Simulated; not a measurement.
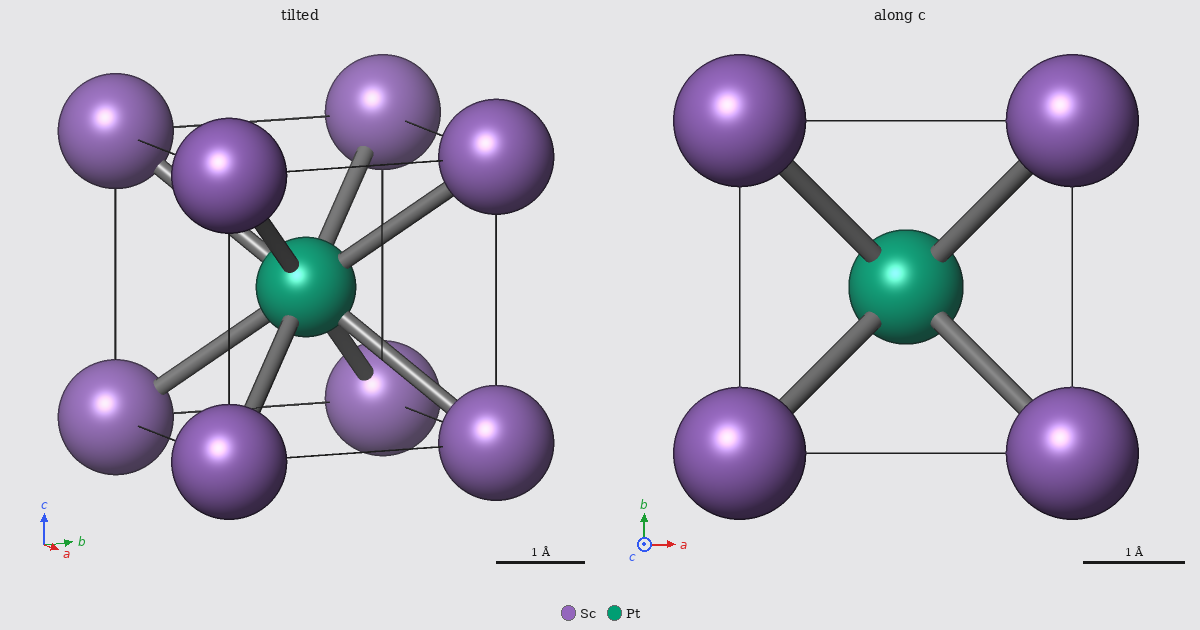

We look at a ball-and-stick model of the crystal slightly off an axis and along the c axis. The lines enclose the conventional unit cell; boundary atoms appear with their images.

ScPt, caesium chloride (CsCl, B2) type, space group Pm-3m (No. 221), a = 3.305 Å, b = 3.305 Å, c = 3.305 Å, α = 90.00°, β = 90.00°, γ = 90.00°. Provenance: a structure type known for this compound. Earlier steps of the study, as a rule a relaxation of our own, may have changed the cell and positions, so they can lie some per cent off the listed ones. It was run through an electronic-structure code as a DFT input.

This one geometry was computed with an electronic-structure code (DFT, plane waves, PAW) at five levels of theory: PBE, PBE with spin-orbit coupling, LDA, PBEsol and r2SCAN.

### Which level gives the highest pressure at this volume, and what does that say about its equilibrium volume?

Highest: PBE (0.0 GPa) and PBE with spin-orbit coupling (-0.3 GPa), which points to the largest equilibrium volume. Lowest, with the smallest volume: LDA (-9.5 GPa). Levels within 0.5 GPa of each other can't be told apart.

### How does the band gap change with the level of theory?

All levels give a metal.

### Collect the results in a table.

| level | cutoff (eV) | k-mesh of the run's cell | gap (eV) | pressure (GPa) |
| --- | --- | --- | --- | --- |
| PBE | 420 | 10×10×10 | metal | 0.0 |
| PBE with spin-orbit coupling | 420 | 10×10×10 | metal | -0.3 |
| LDA | 420 | 10×10×10 | metal | -9.5 |
| PBEsol | 420 | 10×10×10 | metal | -5.5 |
| r2SCAN | 500 | 10×10×10 | metal | -2.5 |

Gaps are taken on the k-mesh or band path of each run.

Wall-clock times with 2 atoms in the input: LDA single point, 1.1 s; PBEsol single point, 1.1 s; r2SCAN single point, 3.8 s; PBE single point, 7.2 s; PBE single point with spin-orbit coupling, 7.8 s. They ran on 2 threads of Arm Neoverse V2. Launch command: `dft run input.yaml --threads 2 --pin off --max-ram 2662MiB --backend cpu --events-out ev --progress --plain --runs-dir out`. This isn't a like-for-like benchmark. The hosts were shared, so the times are rough. The program was a development build.
